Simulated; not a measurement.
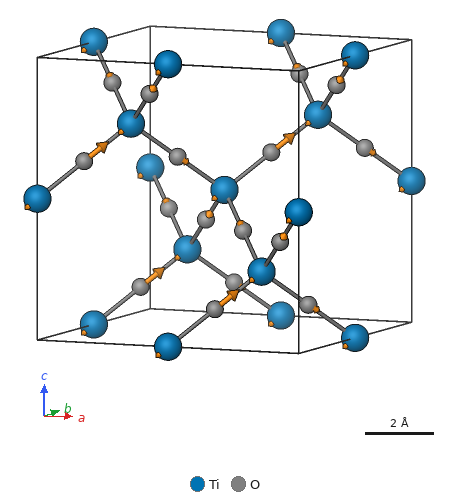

One vibrational mode of solid TiO2 (a generated structure) at the zone centre. Displacements are drawn as orange arrows; their common scale and sign are arbitrary. A ball-and-stick model of the conventional cell (4 times the calculation's cell), seen slightly off an axis. Lengths and directions refer to the drawn axes.

Theory: DFT PBE, scalar-relativistic, plane waves, PAW.

Input
```yaml
crystal:
  lattice:
    - [0.0, 4.1972219452, 4.1972219452]
    - [4.1972219452, 0.0, 4.1972219452]
    - [4.1972219452, 4.1972219452, 0.0]
  atoms:
    - { symbol: Ti, position: [0.75, 0.75, 0.75] }
    - { symbol: Ti, position: [0.5, 0.5, 0.5] }
    - { symbol: O, position: [0.625, 0.625, 0.625] }
    - { symbol: O, position: [0.625, 0.625, 0.125] }
    - { symbol: O, position: [0.625, 0.125, 0.625] }
    - { symbol: O, position: [0.125, 0.625, 0.625] }
basis:
  ecutwfc: 420
kpoints:
  mp_grid: { grid: [6, 6, 6] }
hamiltonian:
  xc: pbe
scf:
  occupations: { method: fixed }
output:
  eigenvalues: true
phonons:
  method: dfpt
  dielectric: true
  rigid_motions: translations
  eigenvectors: true
  qmesh: [2, 2, 2]
  temperatures: { t_max: 1000, t_step: 100 }
  qpath:
    path:
      - [[0.0, 0.0, 0.0], [0.5, 0.0, 0.5], [0.625, 0.25, 0.625]]
      - [[0.375, 0.375, 0.75], [0.0, 0.0, 0.0], [0.5, 0.5, 0.5], [0.5, 0.25, 0.75], [0.5, 0.0, 0.5]]
    npoints: 8
```

Command:
```bash
dft run input.yaml --threads 1 --pin off --max-ram 2560MiB --backend cpu --events-out ev --progress --plain --runs-dir out
```

Frequencies are those without the non-analytic (LO–TO) term.

Question: Give the symmetry, activity and frequency of this mode.

Answer: This is the T₁u mode (triply degenerate; one member of the set is drawn) at 77.7 meV, optical level 5 of 6, counted from below, infrared-active by symmetry. Of the bonds it mainly stretches O–Ti, some lengthening while others shorten; the kinetic energy is shared as O 80 %, Ti 20 %. Its infrared intensity is 340 (D/Å)²/amu for the set.

Timing: the PBE phonon run behind this took 6.4 min on one thread of Arm Neoverse V2, with a peak memory of 1.4 GiB. The host was shared with other jobs. The program was a development build.
